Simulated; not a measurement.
Structure (in its standard cell), the geometry relaxed with the program, DFT r2SCAN, scalar-relativistic, plane waves, PAW; the starting structure was generated, so it need not be a known form of this composition:

```
Ge
1.0
     2.84975    0.00000    0.00000
    -1.42488    2.46796    0.00000
     0.00000    0.00000    2.65475
Ge
1
Direct
  0.00000 0.00000 0.00000
```

What does the kinematic electron diffraction pattern along [001] look like at 80 kV (B = 1 Å²)?

Answer. The spots form a hexagonal net with both shortest vectors at d = 2.47 Å, 60.0° apart. They are 1 -1 0 and 1 0 0. The pattern has symmetry 6mm. No reflection of this zone is absent.

Strongest reflections with d > 0.80 Å, one of each family (|F|² from tabulated Gaussian fits of the electron scattering factors, times a small damping for the curvature of the Ewald sphere):

```csv
hkl,d (Å),I (strongest = 100)
1 0 0,2.468,100
2 -1 0,1.425,29
2 0 0,1.234,19
3 -1 0,0.933,8
3 0 0,0.823,5
```

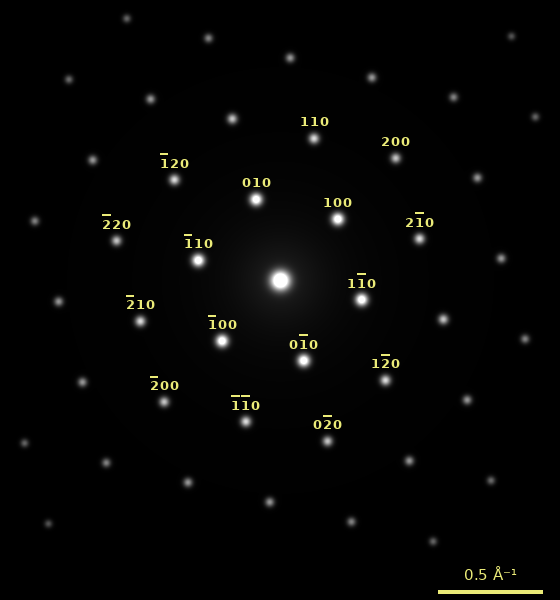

Calculated pattern, seen from the source side with [001] pointing towards the source.

The r2SCAN cell relaxation behind this took 67 s (wall time) on one thread (processor not recorded). The program was a development build.
